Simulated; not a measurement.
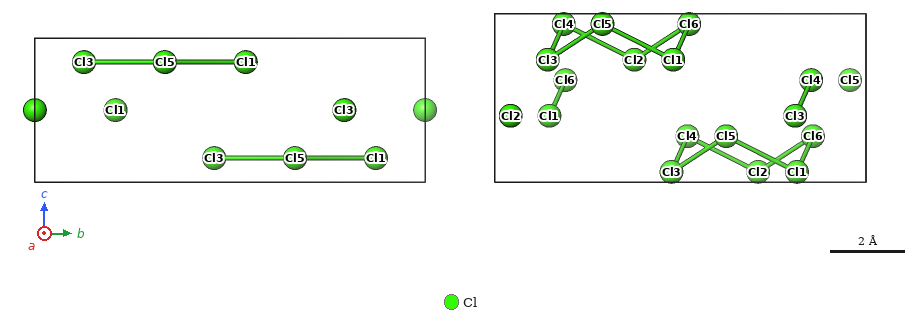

Two geometries of crystalline Cl (built on the S_148 type) (coarse preliminary run), drawn at one scale. One is the start of a relaxation, the other its converged end. The picture is a ball-and-stick view of the conventional cell (3 times the calculation's cell), seen along the a axis. Lengths and directions refer to the drawn axes.

These are results of DFT PBE, scalar-relativistic, plane waves, PAW, not measurements. Settings: plane-wave cutoff 420 eV; k-point mesh 6 × 6 × 6; occupations gaussian; smearing width 0.1 eV; no spin polarisation; cell and atoms relaxed; force threshold 0.04 eV/Å; at most 70 steps.

**Which one is relaxed?**

The left one is the relaxed one. Case: S type (R-3, No. 148). The energy falls by 404 meV per atom in 8 accepted moves (10 points after the start). Largest force component: 2.3 eV/Å at the start, 0.0075 eV/Å at the end. Pressure: 8.68 GPa at the start and 0.00 GPa at the end. The line search rejected the trial step at point 8 of the run, counted from 0. The SCF was repeated once at an unchanged geometry on a basis and grid sized afresh for the cell, which shifted the energy by less than 0.05 meV per atom at most. The largest moves relative to the cell, 0.77 Å, are those of Cl1, Cl2, Cl3, Cl4, Cl5 and Cl6. Cl3 goes roughly along [1 −1 3]. The drawn cell changes as follows: a = b 11.627 → 12.231 Å (+5.2 %), c 4.563 → 3.904 Å (−14.4 %); the volume changes by −5.3 %. Near-neighbour distances that change, for instance: Cl1–Cl5 2.233 → 2.532 Å. Bond angles that change, for instance: Cl5–Cl1–Cl6 102.6° → 120.0°. The space group, which depends on the tolerance, stays R-3 (No. 148). The run took roughly 50 core-seconds on a shared host.
